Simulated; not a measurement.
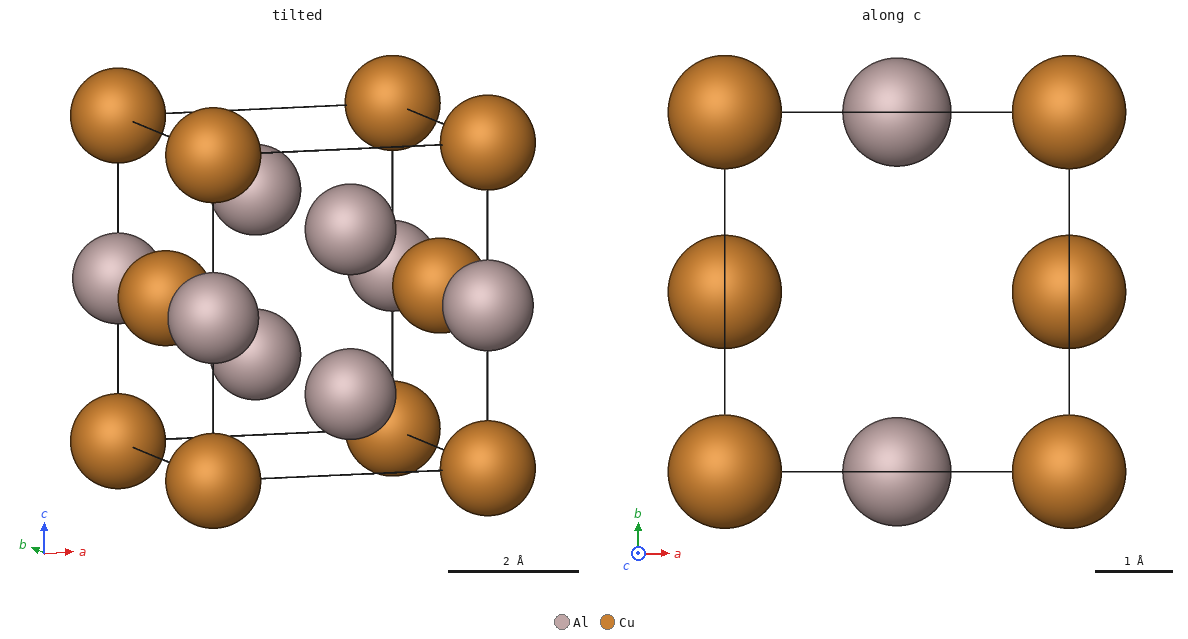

Structure drawing (spheres-only), viewed slightly off an axis and along the c axis. The parallelepiped is the conventional unit cell. Cell: a = 4.48 Å, b = 4.68 Å, c = 5.10 Å, α = 90.00°, β = 90.00°, γ = 90.00°.

The initial geometry was a random cell made by a generator, so it need not be a real form of the compound. Earlier steps of the study may have refined or changed the cell and positions. It went into a calculation with the program.

### What can be read from this drawing?

The material is Al3Cu2. Space group Pmmm (No. 47), lattice primitive orthorhombic. One cell contains 3 Al, 2 Cu, 5 atoms in all. Al takes two kinds of site: 2s with four Al and two Cu (about 2.5 to 2.6 Å to Al, 2.6 Å to Cu); 1c with four Al and four Cu (about 2.6 Å to Al, 2.3 to 2.5 Å to Cu). Cu takes two kinds of site: 1a with six Al at about 2.5 Å; 1g with two Al in a linear arrangement at about 2.3 Å.

All computed values are from DFT PBE, scalar-relativistic, plane waves, PAW. Settings: plane waves up to 420 eV, an 8×8×8 k-point mesh, Gaussian smearing of 0.1 eV, no spin polarisation.

### What does the calculation say: metal or gapped?

No gap: in this calculation bands cross the Fermi level.

### What are the atomic charges by Bader's partition?

Al +0.26 to +0.97 e; Cu -0.90 to -0.58 e.

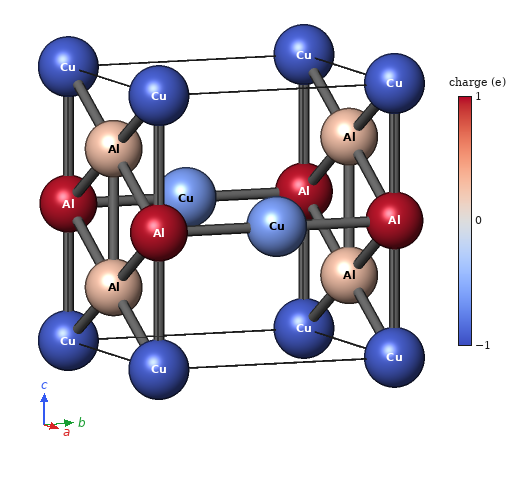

The atoms coloured by those charges. The run's cell of 5 atoms is drawn.

### Does the calculation find this structure at rest?

Yes. The largest force is 0.01 eV/Å. The pressure is 0.0 GPa, close to zero.
